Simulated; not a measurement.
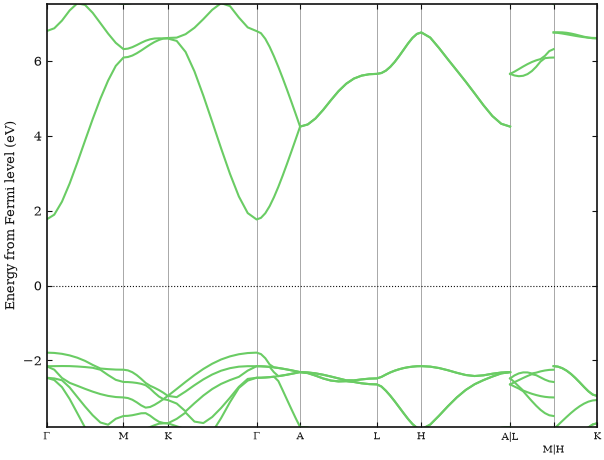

Band structure. Energies are counted from the Fermi level.

System: wurtzite MgO, space group P6_3mc (No. 186), 4 atoms in the cell, relaxed with r2SCAN.

```xyz
4
Lattice="3.2882 0.0000 0.0000 -1.6441 2.8477 0.0000 0.0000 0.0000 5.0344" Properties=species:S:1:pos:R:3 pbc="T T T"
Mg    0.0000    1.8985   -0.0495
Mg    1.6441    0.9492    2.4677
O     0.0000    1.8985    1.9374
O     1.6441    0.9492    4.4546
```

Method: PBE, built-in PAW set, no spin polarisation, no spin-orbit coupling, 12×12×6 k mesh, 420 eV cutoff.

Is there a gap? Give its size, its kind and where the band edges lie.

Answer. The bands leave a gap. The gap along this path is 3.56 eV and direct: both edges lie at Γ.

How many bands meet at the valence-band top?

Answer. The top valence level at Γ is a single band, not degenerate (spin aside).

What are the direct gaps at A, K and H?

Answer. The direct gaps are 6.56 eV at A, 9.54 eV at K and 8.91 eV at H.

How much do the top valence band and the lowest conduction band disperse along the path?

Answer. The top valence band spans 1.2 eV and the lowest conduction band 5.0 eV.

LDA, GGA and most meta-GGA functionals understate gaps. The cell is at 4 GPa in this functional. The usual form of MgO is rocksalt.

Run time: the PBE band structure behind this (4 atoms in its input) took 9.6 s of wall time on 2 threads of Arm Neoverse N1, with a peak memory of 0.35 GiB. Command: `dft run input.yaml --threads 2 --pin off --max-ram 2211MiB --backend cpu --events-out ev --progress --plain --runs-dir out`. The host was shared, and the program was a development build.
